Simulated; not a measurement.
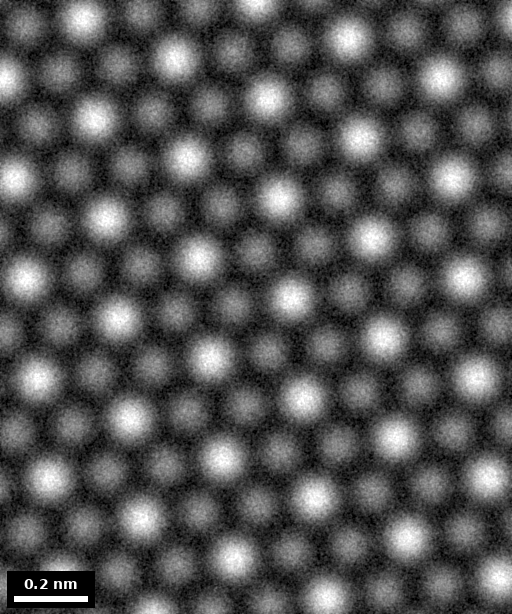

Z-contrast image of Re (P3m1, No. 156) along [001]. Simulated incoherent Z contrast: every atom adds Z^1.7 spread by a probe of 1.07 Å full width; channelling and multiple scattering are left out. The probe carries 25 % of its weight in a tail 2.5 times as wide. The display is stretched by a gamma of 0.8; percentages refer to the linear signal. Shot noise was added. Structure used: the end point of a relaxation with DFT PBEsol, scalar-relativistic, plane waves, PAW; the starting structure was generated, so it need not be a known form of this composition.

What can be read from this image?

The columns repeat on a hexagonal net with a repeat of 2.75 Å (plane group p6mm). The brightest columns hold 5 Re per repeat; in falling brightness follow 3 Re (about 45 %). Brightness is counted from the darkest point of the image. The shortest distance between visible columns is 1.59 Å in projection. Along the beam the structure repeats every 24.44 Å (by the cell; the image doesn't show it).

```tsv
column	atoms along the beam per repeat	peak brightness
Re	5 Re	100 %
Re	3 Re	45 %
```

The PBEsol cell relaxation behind this (11 atoms in its input) took 14 min of wall time on one thread of Arm Neoverse V1, with a peak memory of 0.99 GiB. The command was `dft run input.yaml --threads 1 --pin off --max-ram 2560MiB --backend cpu --events-out ev --progress --plain --runs-dir out`. The host was shared, and the program was a development build.
